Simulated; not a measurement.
# Bi$_{2}$Pd$_{3}$S$_{2}$: what the fields show

```yaml
crystal:
  lattice:
    - [8.38867, 0.00000, 0.00000]
    - [0.00000, 8.38867, 0.00000]
    - [0.00000, 0.00000, 8.38867]
  atoms:
    - { symbol: Bi, position: [0.99543, 0.49543, 0.00457] }
    - { symbol: Bi, position: [0.49543, 0.99543, 0.50457] }
    - { symbol: Bi, position: [0.00457, 0.00457, 0.00457] }
    - { symbol: Bi, position: [0.50457, 0.50457, 0.50457] }
    - { symbol: Bi, position: [0.49543, 0.00457, 0.99543] }
    - { symbol: Bi, position: [0.99543, 0.50457, 0.49543] }
    - { symbol: Bi, position: [0.00457, 0.99543, 0.49543] }
    - { symbol: Bi, position: [0.50457, 0.49543, 0.99543] }
    - { symbol: Pd, position: [0.28109, 0.00000, 0.25000] }
    - { symbol: Pd, position: [0.78109, 0.50000, 0.75000] }
    - { symbol: Pd, position: [0.21891, 0.00000, 0.75000] }
    - { symbol: Pd, position: [0.71891, 0.50000, 0.25000] }
    - { symbol: Pd, position: [0.25000, 0.28109, 0.00000] }
    - { symbol: Pd, position: [0.75000, 0.78109, 0.50000] }
    - { symbol: Pd, position: [0.75000, 0.21891, 0.00000] }
    - { symbol: Pd, position: [0.25000, 0.71891, 0.50000] }
    - { symbol: Pd, position: [0.00000, 0.25000, 0.28109] }
    - { symbol: Pd, position: [0.50000, 0.75000, 0.78109] }
    - { symbol: Pd, position: [0.00000, 0.75000, 0.21891] }
    - { symbol: Pd, position: [0.50000, 0.25000, 0.71891] }
    - { symbol: S, position: [0.27730, 0.72270, 0.22270] }
    - { symbol: S, position: [0.77730, 0.22270, 0.72270] }
    - { symbol: S, position: [0.22270, 0.27730, 0.72270] }
    - { symbol: S, position: [0.72270, 0.77730, 0.22270] }
    - { symbol: S, position: [0.27730, 0.27730, 0.27730] }
    - { symbol: S, position: [0.77730, 0.77730, 0.77730] }
    - { symbol: S, position: [0.72270, 0.22270, 0.27730] }
    - { symbol: S, position: [0.22270, 0.72270, 0.77730] }
```

Space group I2₁3; built by placing these elements on a known structure type.

Method: DFT, PAW plane waves, r2SCAN.

In a PAW calculation such maps are meaningful between the atoms, not at the nuclei.

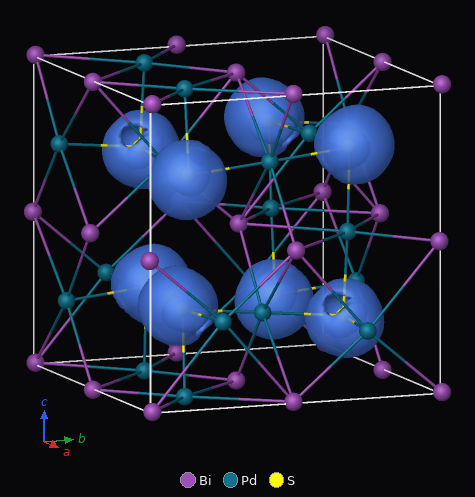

Figure 1. Isosurface of the ELF at 0.75 (blue), seen slightly off an axis. Core shells and regions of very low density are left out. Sticks mark near contacts.

What do the ELF domains correspond to?

Answer. The ELF exceeds this value in eight regions wrapped around S (the valence shell of each), counted in one cell of 28 atoms. Any copies at cell faces, edges or corners count once. Along the contacts the grid gives the following. Pd–S (2.34 Å): the ELF peaks at about 0.85 in the valence shell of S, 0.8 Å from its nucleus, and is about 0.40 at the midpoint. Bi–Pd (2.79 Å): the ELF is about 0.35 at the midpoint; no shared electron pair shows on this line.

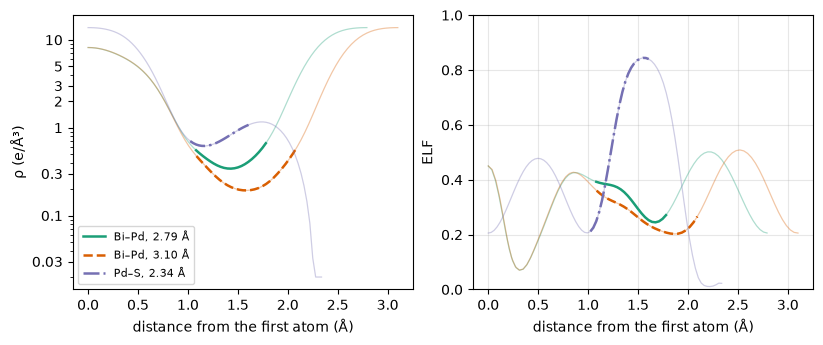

Figure 2. Valence electron density and ELF along straight lines between neighbouring atoms. Thin, pale parts lie inside the atomic spheres.

Compare the contacts.

Answer. Bi–Pd (2.79 Å): ρ is about 0.34 e/Å³ halfway; the ELF is about 0.35 at the midpoint (no shared electron pair shows on this line).
Bi–Pd (3.10 Å): ρ is about 0.19 e/Å³ halfway; the ELF is about 0.25 at the midpoint; no localised pair shows between them.
Pd–S (2.34 Å): ρ is about 0.62 e/Å³ halfway; the ELF peaks at about 0.85 in the valence shell of S, 0.8 Å from its nucleus, and is about 0.40 at the midpoint.

Does the calculation make it a metal, or give it a gap?

Answer. It has no gap at the Fermi level in this calculation; for some compounds with open d or f shells that is a failure of the functional, or of the magnetic order tried, and not a property.

How much charge does the calculation move between the atoms?

Answer. Electrons move from Bi towards S. Bader charges: Bi +0.68, Pd −0.09 and S −0.55 e.

Timing: the run behind this (14 atoms in its input) took 10 min on 2 threads of Arm Neoverse V2. Launch command: `dft run input.yaml --threads 2 --pin off --max-ram 3584MiB --backend cpu --events-out ev --progress --plain --runs-dir out`. The host was shared, and the program was a development build.
